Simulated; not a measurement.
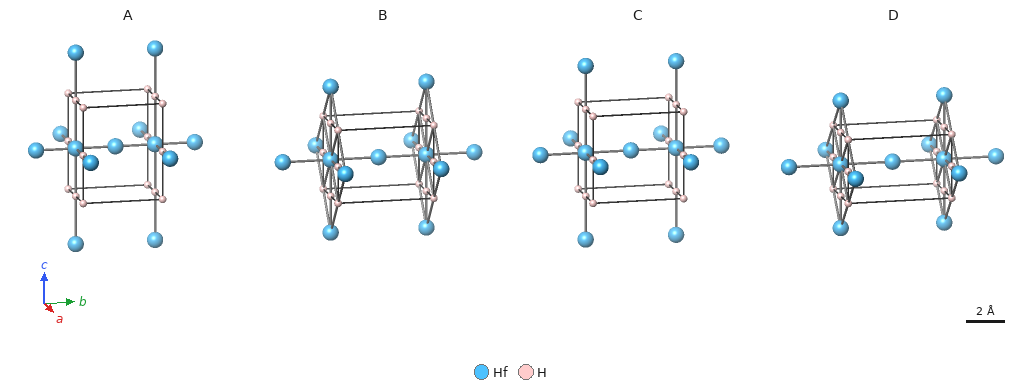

4 geometries from one relaxation of solid Hf2H3 (a generated structure, set up in Pmmm) (coarse preliminary run), in shuffled order. Style: ball-and-stick. Shown: the cell of the calculation, slightly off an axis.

These are results of DFT PBE, scalar-relativistic, plane waves, PAW, not measurements. (plane-wave cutoff 420 eV; k-point mesh 6 × 4 × 4; occupations gaussian; smearing width 0.1 eV; no spin polarisation; cell and atoms relaxed; force threshold 0.04 eV/Å; at most 70 steps)

**Order the frames from highest to lowest energy.**

A, C, B, D. They are steps 0, 3, 6, 14, at +5.535 eV per cell of the calculation, +2.144 eV per cell of the calculation, +0.732 eV per cell of the calculation relative to the last. No atom moves by more than 0.005 Å relative to the cell. Cell: a 3.575 → 3.571 Å (−0.1 %), b 4.398 → 5.738 Å (+30.5 %), c 5.302 → 3.527 Å (−33.5 %). Volume −13.3 %. Near-neighbour distances that change, for instance: H–Hf 2.651 → 1.763 Å, H–Hf 3.198 → 2.510 Å, Hf–Hf 2.199 → 2.869 Å. New near contacts form, among them: H–Hf (3.20 → 2.51 Å). The space group, which depends on the tolerance, stays Pmmm (No. 47). The energy falls by 5.535 eV per cell of the calculation in 12 accepted moves (14 points after the start). All forces vanish by symmetry, so only the cell relaxes. The pressure goes from 18.80 to 0.03 GPa. The SCF was repeated twice at an unchanged geometry on a basis and grid sized afresh for the cell, which shifted the energy by 60.0 meV per cell of the calculation at most.

Cost: the PBE cell relaxation behind this (5 atoms in its input) took 2.9 min on one thread of Intel Xeon at 2.5 GHz (Skylake/Cascade Lake), with a peak memory of 0.42 GiB. Launch command: `dft run input.yaml --threads 1 --pin off --max-ram 2560MiB --backend cpu --events-out ev --progress --plain --runs-dir out`. The host was shared, so the time is rough. The program was a development build.
